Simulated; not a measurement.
System: CdI2-type CaI₂, space group P-3m1, 3 atoms in the cell, relaxed with r2SCAN+rVV10; a = 4.468 Å, c = 6.973 Å (hexagonal axes). Starting point: PBE, built-in PAW set, no spin polarisation, no spin-orbit coupling, 6×6×2 k mesh, 420 eV cutoff, fixed occupations. Many-body step: G0W0 with empty bands 195, screening cutoff 80 eV and frequency treatment contour deformation.

In PBE the smallest gap over these k points is 3.47 eV, with direct gaps of 4.20 eV at Γ, 4.32 eV at L and 4.33 eV at M.

### What does G0W0 give?

Over the k points that were corrected, the smallest gap goes from 3.47 eV in PBE (Γ to M) to 5.66 eV in G0W0 (Γ to M), a change of +2.19 eV (+63 %). Counted from the valence top, the lowest empty level moves by +1.76 eV at Γ, +2.32 eV at L and +2.19 eV at M; over the 14 points that were corrected the shifts run from +1.76 to +2.61 eV: a spread of 0.85 eV on a mean of 2.36 eV, so one scissor shift doesn't describe this level. Only two empty levels a point were corrected, so a higher one could drop under them. The top filled level also moves against the valence top, by −0.17 eV at K. The quasiparticle weight (renormalisation factor) lies between 0.78 and 0.82 for the top filled and first empty levels.

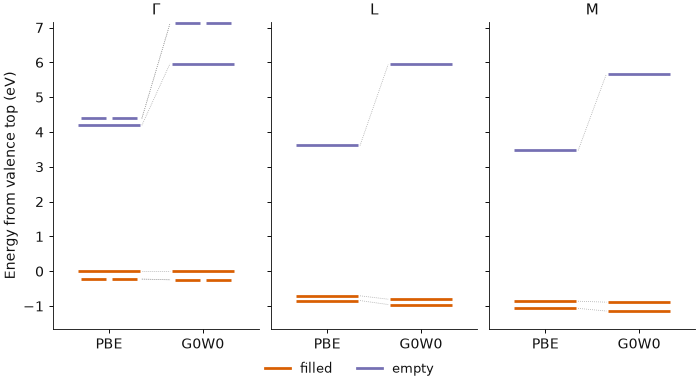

Levels at Γ, L and M in PBE and in G0W0, each set counted from its own valence top. Degenerate partners of corrected states are drawn at the same energy.

| k point | PBE direct gap (eV) | G0W0 direct gap (eV) |
| --- | --- | --- |
| Γ | 4.20 | 5.96 |
| L | 4.32 | 6.74 |
| M | 4.33 | 6.55 |

The k mesh is coarse (spacing up to 0.45 Å⁻¹), so the values aren't converged. Spin-orbit coupling is left out, which matters for I. The cell was built by a generator and needn't be a form met in nature. Bands, cutoffs and mesh are finite, so these values aren't at the basis limit.

The run behind this (3 atoms in its input) needed 94 s on 2 threads of Arm Neoverse V2, with a peak memory of 0.58 GiB. The command was `dft run input.yaml --threads 2 --pin off --max-ram 3686MiB --backend cpu --events-out ev --progress --plain --runs-dir out`. The host was shared, and the program was a development build.
